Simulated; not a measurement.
**Run report: C, band-structure calculation**

- system: C (P2₁/m, 4 atoms in the cell)
- method: DFT, r2SCAN, plane waves, PAW, no spin polarisation

The structure was built on a prototype by a generator. The geometry comes from this level: r2SCAN (a point of a series of strains). It belongs to a series of runs on one base structure; here: shear_xy strain +5.0%. Figures and captions count atoms from 1; the log counts them from 0 in places.

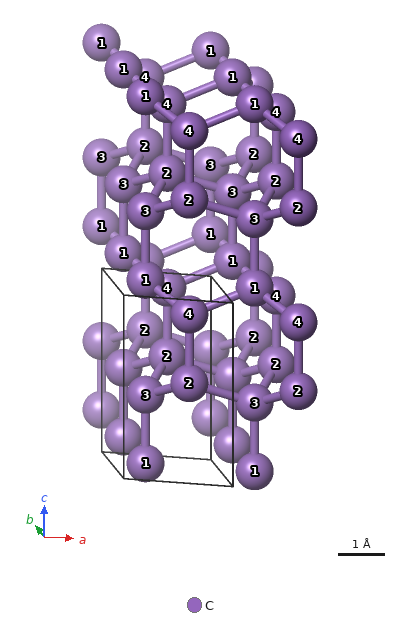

*The structure as given in the input (ball-and-stick view of the cell of the calculation, repeated 2 × 3 × 2, seen slightly off an axis; atoms are numbered from 1 in the order of the input).*

Near neighbours in the crystal (not all of them lie inside the picture): C has 4 C at 1.51 to 1.56 Å.

**Input file**
```yaml
crystal:
  lattice:
    - [2.5031953718, 0.0625798843, 0.0]
    - [-1.1974019163, 2.1365408404, 0.0]
    - [0.0, 0.0, 4.1688692921]
  atoms:
    - { symbol: C, position: [0.3326927279, 0.6670336182, 0.000292076] }
    - { symbol: C, position: [0.6673072721, 0.3329663818, 0.500292076] }
    - { symbol: C, position: [0.3326927279, 0.6670336182, 0.374707924] }
    - { symbol: C, position: [0.6673072721, 0.3329663818, 0.874707924] }
kpoints:
  mp_grid: { grid: [12, 12, 6] }
  band_path:
    path:
      - [0.0, 0.0, 0.0]
      - [0.5, 0.0, 0.0]
      - [0.3333333333, 0.3333333333, 0.0]
      - [0.0, 0.0, 0.5]
      - [0.5, 0.0, 0.5]
      - [0.3333333333, 0.3333333333, 0.5]
      - [0.333333, 0.338542, 0.0]
    npoints: 1
hamiltonian:
  xc: r2scan
scf:
  occupations: { method: fixed }
  n_extra_bands: 5
output:
  forces: true
  stress: true
  eigenvalues: true
  write_density: true
  write_potential: true
  elf: true
  volumetric_format: npy
```

Run as:
```bash
dft run input.yaml --threads 2 --pin off --max-ram 2211MiB --backend cpu --events-out ev --progress --plain --runs-dir out
```

**The program's output**
```
scf.n_extra_bands = 5 over 8 filled bands (N_el = 16.0): the run solves 13 bands
Engine: dft, aarch64-unknown-linux-gnu
Pseudopotentials: kind: paw
Pseudopotential: C, paw, valence charge 4, recommended cutoff 500 eV (meta_gga), C.paw
Functional definition: r2SCAN
  parameter k0 = 0.174
  parameter k1 = 0.065
  parameter a1 = 4.9479
  exchange = r2scan_x(k0 = k0, k1 = k1, a1 = a1)
  correlation = r2scan_c
Crystal: 4 atoms, lattice volume = 22.608 Å³
Basis set: ecut = 500 eV, 571 PW (Γ), exchange–correlation on 80×72×128 points (64 copies of the dense FFT grid, shifted against one another)
Bands: 13, of which v1, the nominal top of the filled ones, is band 8 counted from 1 (7 counted from 0)
Symmetry: 4 space group operations
Space group: P21/m (ITA 11), of the structure as read, at distance tolerance 2.8e-5 Å
k-points: 296 of 864
Non-local potential: C, projectors of the file, l = 0: 2, l = 1: 2, l = 2: 1
PAW form: soft (Blöchl's): semilocal exchange-correlation on the pseudo side does not see the compensation charge
PAW frozen core: C, regenerated for the run's functional (the file was generated under x = pbe(κ = 0.804, μ = 0.2195149727645171), c = pbe(β = 0.06672455060314922))
PAW one-centre angular grid: C, 302 points (default); XC on 239 of its mesh's 2573 points in the sphere
Initial density: superposition of atomic densities (neutral atoms: chi_scale 0, normalization atom), corrected by the library's trained network
Initial wavefunctions: pseudopotential atomic-orbital guess
Functional: x = r2scan, c = r2scan; τ floored in thin density (d = 2e-4 eV/Å³)
SCF iter   1: F=—  HF=-1005.898911 eV  |F-HF|=—  |Δ(HF+E_count)|=         —  Δρ=1.00e-2  dr2=7.95e-3  dr2_τ=7.68e-1  ethr=1.77e-3  ⟨swp⟩=5.1  Hψ=19658  notcnv=0  defer=841
preconditioner: auto → none  [insulator: Δε(μ)=3.359 eV  Ē_g=18.639 eV  n_scr=2 (ndim 8)  ℏωp=31.2 eV  f_vac=0.000  ε∞_Penn≈3.8]
SCF iter   2: F=—  HF=-1006.011153 eV  |F-HF|=—  |Δ(HF+E_count)|=   1.12e-1  Δρ=5.90e-3  dr2=2.43e-3  dr2_τ=1.35e-4  ethr=4.97e-5  ⟨swp⟩=2.4  Hψ=9332  notcnv=0  defer=876
SCF iter   3: F=—  HF=-1006.011097 eV  |F-HF|=—  |Δ(HF+E_count)|=   5.68e-5  Δρ=9.10e-4  dr2=6.13e-5  dr2_τ=1.61e-5  ethr=1.52e-5  ⟨swp⟩=3.0  Hψ=6474  notcnv=0  defer=888
SCF iter   4: F=—  HF=-1006.011116 eV  |F-HF|=—  |Δ(HF+E_count)|=   1.98e-5  Δρ=1.17e-4  dr2=8.00e-7  dr2_τ=1.04e-7  ethr=3.83e-7  ⟨swp⟩=2.3  Hψ=5958  notcnv=0  defer=332
iter 5 did not close the SCF: its close was put off for the readings that it lacked (scf_convergence_deferred on its scf_iter line)
SCF iter   5: F=-1006.011118 eV  HF=-1006.011118 eV  |F-HF|=3.49e-8  |Δ(HF+E_count)|=   1.30e-6  Δρ=2.35e-5  dr2=3.60e-8  dr2_τ=6.20e-9  ethr=5.00e-9  ⟨swp⟩=2.7  Hψ=6142  notcnv=0  defer=336
SCF iter   6: F=-1006.011118 eV  HF=-1006.011118 eV  |F-HF|=9.69e-11  |Δ(HF+E_count)|=   3.87e-8  Δρ=1.57e-6  dr2=1.74e-10  dr2_τ=2.42e-11  ethr=2.25e-10  ⟨swp⟩=12.1  Hψ=28615  notcnv=0
SCF 1 converged in 6 iterations: F = -1006.011118 eV  dr2 = 1.74e-10
  greatest PAW one-centre occupation: 0.660 electrons in one spin orbital (limit 2), on the C atom at site 3 (counted from 0), in its partial waves of l = 0
```

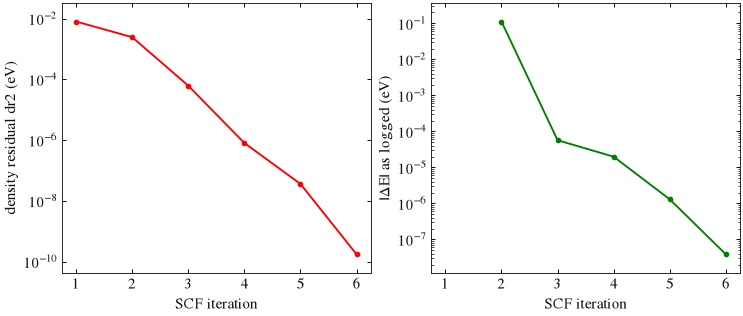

*Convergence of the self-consistent field: density residual dr2 and size of the energy change against the SCF iteration.*

The residual falls at every step.

```
NSCF: frozen V_eff on 7 k-points
SCF converged after 6 iterations
Free energy (F): -1006.011118 eV
Harris-Foulkes:  -1006.011118 eV  (|F-HF|=9.69e-11)
Internal energy: -1006.011118 eV  (E = F + TS)
E sigma→0 (E₀):  -1006.011118 eV
Fermi energy:    13.839947 eV
--- Per-component energies (eV) ---
  E_band       = 61.319047
  E_kinetic    = 368.959007
  E_local      = -243.818547  (includes V_loc(G=0)·N_el)
  E_nonlocal   = 105.243658
  E_hartree    = 54.212980
  E_xc         = -191.886192
  E_vxc        = -265.170959  (∫ρ·V_xc dr)
  E_paw        = -402.911834  (= ΣΔE_a)
  E_vpaw       = -26.314908  (= ΣTr[D̂ρ^β])
  E_aug_tail   = 0.000017  (compensation charges beyond the density's cutoff)
  E_vtau       = 13.994866  (kinetic-family band-sum trace: ∫τ·v_τ [+ j·A + Jᵃ·Aᵃ] dr)
  E_ewald      = -695.711111
  E_core_change = -0.099095  (= ΣΔE_core)
  E_smearing   = -0.000000  (= −TS)
  E_closure    = -0.000000  (closes the sum)
  Σ components = -1006.011118   (vs F -1006.011118, Δ=0.00e0)
--- Forces (eV/Å), atoms counted from 1 ---
  atom   1  C     -0.00079228    -0.00047939     0.00037306
  atom   2  C      0.00079228     0.00047939     0.00037306
  atom   3  C     -0.00079228    -0.00047939    -0.00037306
  atom   4  C      0.00079228     0.00047939    -0.00037306
  max |Σ_I F_I| component: 0.00e0 eV/Å
--- Stress (GPa, compression-positive) ---
        0.920905     -28.757531       0.000000
      -28.757531       1.917682       0.000000
        0.000000       0.000000      -0.060897
  P = ⅓ Tr σ = 0.9259 GPa (9.259 kbar)
--- Band table (eV; the first three rows and the last of 296) ---
  k-point 0: bands = ["-9.3952", "-3.6550", "-0.7370", "10.1462", "10.6041", "13.1574", "13.4869", "13.8399", "18.3615", "19.1944", "19.2560", "22.4182", "23.2450"]
  k-point 1: bands = ["-9.1991", "-4.7533", "0.6977", "10.2955", "10.7488", "11.8778", "13.1323", "13.5036", "18.7276", "19.5607", "19.9612", "22.4220", "22.9246"]
  k-point 2: bands = ["-8.6132", "-6.3279", "3.2631", "9.1355", "10.7856", "11.2242", "12.3388", "12.7406", "19.5822", "20.4335", "20.8284", "22.1923", "22.4120"]
  k-point 295: bands = ["-1.9651", "-1.9651", "-0.0619", "-0.0619", "7.7325", "7.7325", "8.6585", "8.6585", "18.9601", "18.9601", "20.7141", "20.7141", "26.6878"]
```

**File bands.tsv**
```
# k_distance	band_0	band_1	band_2	band_3	band_4	band_5	band_6	band_7	band_8	band_9	band_10	band_11	band_12
# fermi_ev = 13.839947
# lock_threshold_ev = 1e-6
# [0, 0, 0] at k_distance = 0.000000
# [0.5, 0, 0] at k_distance = 1.418814
# [0.3333333333, 0.3333333333, 0] at k_distance = 2.274216
# [0, 0, 0.5] at k_distance = 4.077527
# [0.5, 0, 0.5] at k_distance = 5.496341
# [0.3333333333, 0.3333333333, 0.5] at k_distance = 6.351743
# [0.333333, 0.338542, 0] at k_distance = 7.105479
# levels_relative_to = fermi_ev
# free_energy_ev = -1006.011118
# largest_residual_norms_ev = 2.758e-4 3.650e-4 4.945e-4 1.059e-3 8.306e-4 1.480e-3 3.836e-4 7.577e-4 1.060e-3 1.091e-3 1.086e-3 1.771e-3 1.194e-3
0.000000	-23.235143	-17.494919	-14.576991	-3.693714	-3.235803	-0.682590	-0.353052	0.000000	4.521583	5.354461	5.416057	8.578272	9.405096
1.418814	-18.194131	-15.757117	-12.829719	-10.747749	-10.161108	-6.571279	-6.334194	-3.013942	5.577227	8.544554	8.946928	8.948629	11.673414
2.274216	-16.140154	-15.418055	-11.807605	-11.025968	-10.182727	-7.928899	-7.590154	-7.571391	3.408032	11.897944	12.174681	12.397541	13.436399
4.077527	-21.487341	-21.487341	-7.677848	-7.677848	-2.355772	-2.355772	-1.930036	-1.930036	6.699141	6.699141	7.599004	7.599004	8.562203
5.496341	-16.614017	-16.614017	-13.890713	-13.890713	-5.463254	-5.463254	-5.017213	-5.017213	6.448272	6.448272	6.976355	6.976355	13.229506
6.351743	-14.826879	-14.826879	-13.330117	-13.330117	-10.153416	-10.153416	-4.754338	-4.754338	7.598477	7.598477	9.420447	9.420447	12.909455
7.105479	-16.065501	-15.484531	-11.814056	-10.960787	-10.245536	-7.861079	-7.652357	-7.573050	3.406051	11.960098	12.058277	12.342077	13.401227
```

**File v_z.tsv**
```
# z_ang	v_es[eV]	v_tot[eV]
# format = dft-planar-average/11
# xc	r2scan
# density_cutoff_ev	2000
# datasets	C=:simpson_from_first_knot:soft:shift=0
# lattice	2.503195372	0.062579884	0.000000000
# lattice	-1.197401916	2.136540840	0.000000000
# lattice	0.000000000	0.000000000	4.168869292
# sites	4
# site	6	0.034087564	1.445964440	0.001217627
# site	6	1.271705891	0.753156285	2.085652273
# site	6	0.034087564	1.445964440	1.562108358
# site	6	1.271705891	0.753156285	3.646543004
0.000000	-4.626759e0	-2.102485e1
0.130277	-1.647974e0	-1.692363e1
0.260554	1.845563e0	-1.233096e1
0.390831	5.592255e0	-7.319981e0
0.521109	9.006366e0	-2.844500e0
0.651386	1.124235e1	-3.877409e-2
0.781663	1.193413e1	9.544505e-1
0.911940	1.124235e1	-3.877409e-2
1.042217	9.006366e0	-2.844500e0
1.172494	5.592255e0	-7.319981e0
1.302772	1.845563e0	-1.233096e1
1.433049	-1.647974e0	-1.692363e1
1.563326	-4.626759e0	-2.102485e1
1.693603	-6.626558e0	-2.376997e1
1.823880	-7.294158e0	-2.468837e1
1.954157	-6.626558e0	-2.376997e1
2.084435	-4.626759e0	-2.102485e1
2.214712	-1.647974e0	-1.692363e1
2.344989	1.845563e0	-1.233096e1
2.475266	5.592255e0	-7.319981e0
2.605543	9.006366e0	-2.844500e0
2.735820	1.124235e1	-3.877409e-2
2.866098	1.193413e1	9.544505e-1
2.996375	1.124235e1	-3.877409e-2
3.126652	9.006366e0	-2.844500e0
3.256929	5.592255e0	-7.319981e0
3.387206	1.845563e0	-1.233096e1
3.517483	-1.647974e0	-1.692363e1
3.647761	-4.626759e0	-2.102485e1
3.778038	-6.626558e0	-2.376997e1
3.908315	-7.294158e0	-2.468837e1
4.038592	-6.626558e0	-2.376997e1
```

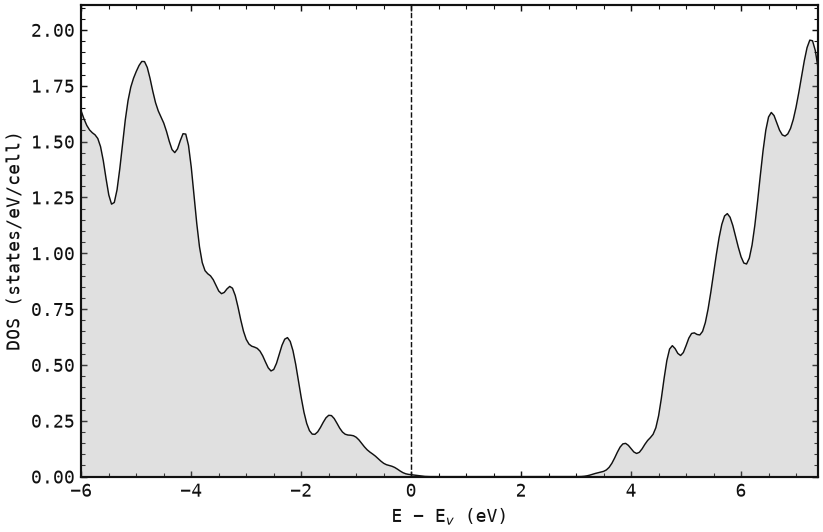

*Density of states (the curve is built from the levels of the k mesh with Gaussians 0.3 eV wide, which also blur the band edges), with energies from the valence-band top.*

There is a gap of 3.41 eV on the k-point mesh. Small ripples come from the finite k-point mesh.

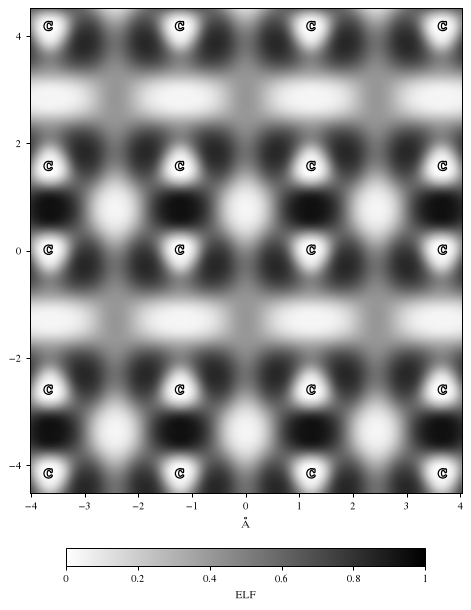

*ELF on the (001) plane of the conventional cell.*

The section cuts through C sites. C–C (1.56 Å): the ELF peaks at about 0.95 between the atoms (localised, shared-pair bonding). The fields are those of the smooth PAW valence density.

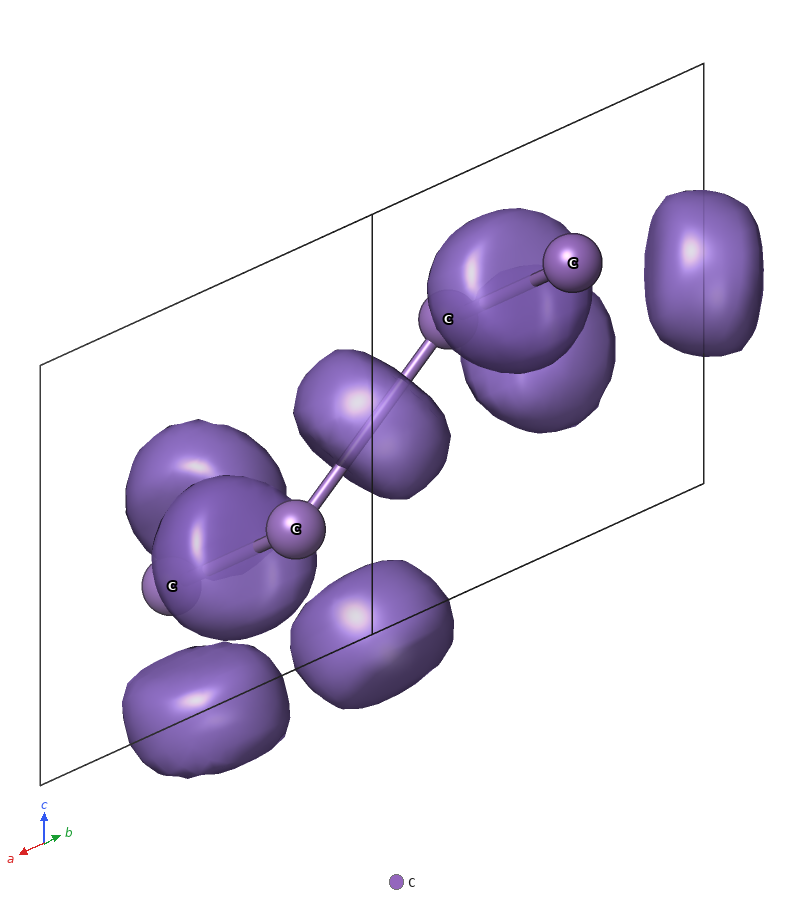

*Isosurface of the ELF at 0.75 (purple), seen along [110]. Core shells and regions of very low density are left out. Sticks mark near contacts. The outline is the cell set on symmetry axes.*

The ELF exceeds this value in eight regions between bonded C–C atoms (shared pairs), counted in one cell of 4 atoms. Along the contacts the grid gives the following. C–C (1.56 Å): the ELF peaks at about 0.95 between the atoms (localised, shared-pair bonding).

**Summary**

```csv
quantity,value
outcome,converged
space group (tolerance 0.01 Å),P2₁/m (11)
electrons treated,16
free energy,−1006.0111 eV
Fermi energy,13.840 eV
gap on the k-point mesh,3.41 eV
pressure,0.93 GPa
largest force (length of the vector),0.001 eV/Å
hardware,"2 threads of Arm Neoverse V1, 24 GiB of memory available, shared host"
wall time,7.3 s (CPU time 15 s)
peak memory,0.38 GiB
```
